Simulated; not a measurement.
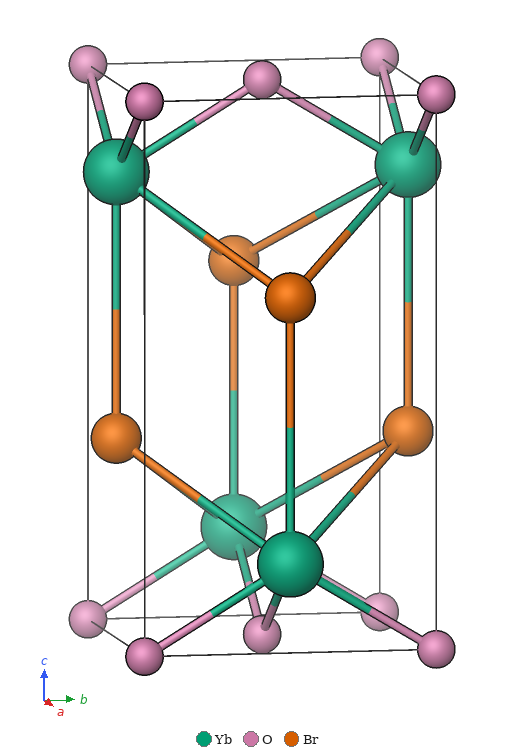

This ball-and-stick model is shown slightly off an axis. The conventional unit cell is drawn as a box. Cell: a = 4.07 Å, b = 4.07 Å, c = 7.66 Å, α = 90.00°, β = 90.00°, γ = 90.00°.

Provenance: a generated cell, made by putting these elements into a known structure type (the compound may or may not exist in this form); not relaxed. The program was used for an electronic-structure calculation on it.

Q: Caption:

A: The structure is one of YbBrO. The lattice is primitive tetragonal and the space group P4/nmm (No. 129). This arrangement goes by the name PbFCl type. One cell contains 2 Yb, 2 Br, 2 O, 6 atoms in all.

The numbers come from DFT, PAW plane waves, PBE+U, using a cutoff energy of 420 eV, k-points about 0.26 Å⁻¹ apart, Fermi-Dirac smearing of 0.032 eV, U_eff = 3.78 eV on Yb f, collinear spins.

Q: Which atoms carry magnetic moments in this run, and how do they order?

A: The state reached is ferromagnetic. Sizes: Yb 0.8 μB; net moment 4.0 μB in the run's cell of 12 atoms.

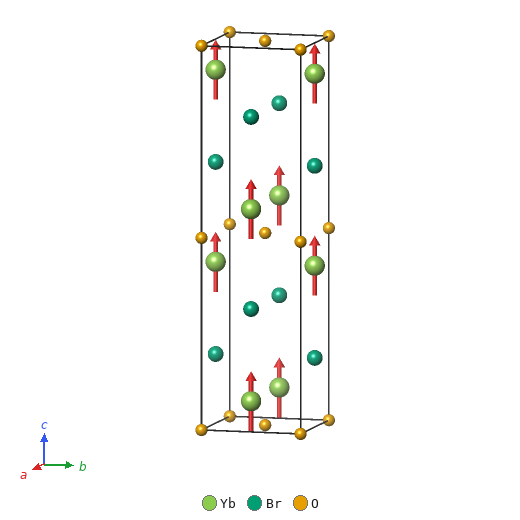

Site moments above 0.25 μB as arrows, small induced ones on non-metal atoms left out (red along the largest or up, blue against, purple across). The run's cell of 12 atoms is drawn, so axes and origin can differ from the first picture.

Q: What is the electronic character?

A: No gap: in this calculation bands cross the Fermi level.

Q: Give the Bader charge of each element.

A: Yb +2.03 e; Br -0.74 e; O -1.29 e.

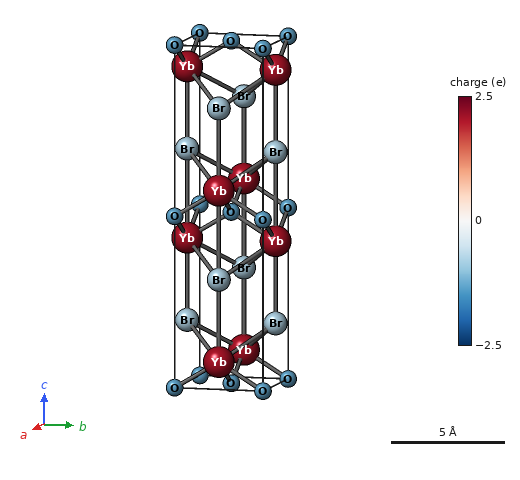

The atoms coloured by those charges. The run's cell of 12 atoms is drawn, so axes and origin can differ from the first picture.

Q: Are forces and stress small enough to call this relaxed?

A: No. The largest force is 1.80 eV/Å, on Yb. The pressure is -9.3 GPa, so the cell would contract.

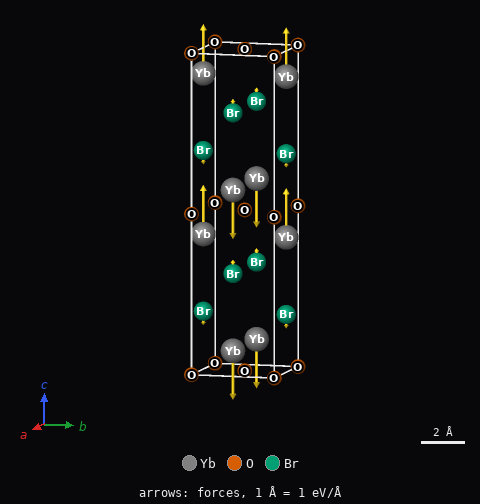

The forces as arrows. The run's cell of 12 atoms is drawn, so axes and origin can differ from the first picture.

Cost: the run behind this (12 atoms in its input) took 2 min on 2 threads of Intel Xeon Platinum 8488C (Sapphire Rapids). Command: `dft run input.yaml --threads 2 --pin off --max-ram 5120MiB --backend cpu --events-out ev --progress --plain --runs-dir out`. The host was shared, and the program was a development build.
